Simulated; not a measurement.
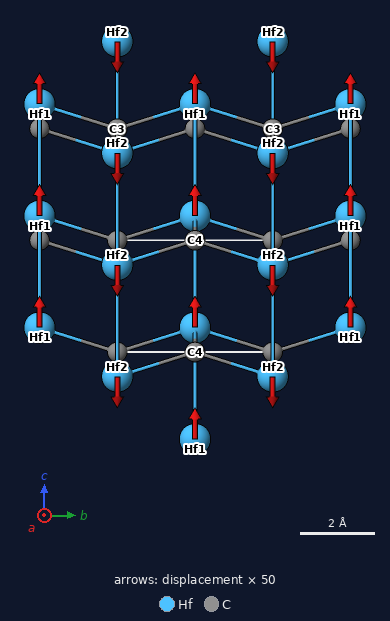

This is a relaxation of crystalline HfC (built on the litharge_129 type) (coarse preliminary run). The starting structure is drawn; red arrows show the displacements (the part carried along by the change of the cell is left out), 50 times their true length.

Style: ball-and-stick. Shown: the cell of the calculation, repeated 1 × 1 × 2 with one cell outlined, along the a axis.

Case: litharge type (P4/nmm, No. 129).

The calculation used DFT PBE, scalar-relativistic, plane waves, PAW.

Input
```yaml
crystal:
  lattice:
    - [4.2333327081, 0.0, 0.0]
    - [0.0, 4.2333327081, 0.0]
    - [0.0, 0.0, 3.0415487499]
  atoms:
    - { symbol: Hf, position: [0.0, 0.5, 0.2188135329] }
    - { symbol: Hf, position: [0.5, 0.0, 0.7811864671] }
    - { symbol: C, position: [0.0, 0.0, 0.0] }
    - { symbol: C, position: [0.5, 0.5, 0.0] }
basis:
  ecutwfc: 420
kpoints:
  mp_grid: { grid: [4, 4, 6] }
hamiltonian:
  xc: pbe
scf:
  occupations: { method: gaussian, width: 0.1 }
  lower_state_search: "off"
output:
  forces: true
  stress: true
  eigenvalues: true
relax:
  adjacent_minimum: "off"
  f_tol: 0.04
  max_steps: 70
  cell: { stress_tol: 0.4 }
```

Run as
```bash
dft run input.yaml --threads 1 --pin off --max-ram 2560MiB --backend cpu --events-out ev --progress --plain --runs-dir out
```

Question: Describe the change and its energy.

Answer: The largest moves relative to the cell, 0.018 Å, are those of Hf1 and Hf2. Hf2 goes along −c. C stays in place. Cell: a = b 4.233 → 4.207 Å (−0.6 %), c 3.042 → 3.110 Å (+2.3 %). Volume +1.0 %. Among the contacts that change: Hf1–Hf1 3.042 → 3.110 Å, Hf1–Hf2 3.448 → 3.433 Å, Hf1–Hf2 (another image) 3.276 → 3.286 Å. The space group stays P4/nmm (No. 129). Over 1 accepted move (3 points after the start) the energy falls by 5.9 meV per atom. The largest force component goes from 0.3 to 0.029 eV/Å. The pressure goes from 0.85 to −0.24 GPa. The line search rejected the trial step at point 1 of the run, counted from 0. The SCF was repeated once at an unchanged geometry on a basis and grid sized afresh for the cell, which shifted the energy by 0.1 meV per atom at most.

Limits of the set-up: the k-point mesh may be coarse for a cell with partly filled bands.

The PBE cell relaxation behind this (4 atoms in its input) took 14 s (wall time) on one thread of Arm Neoverse V1, with a peak memory of 0.35 GiB. The host was shared with other jobs. The program was a development build.
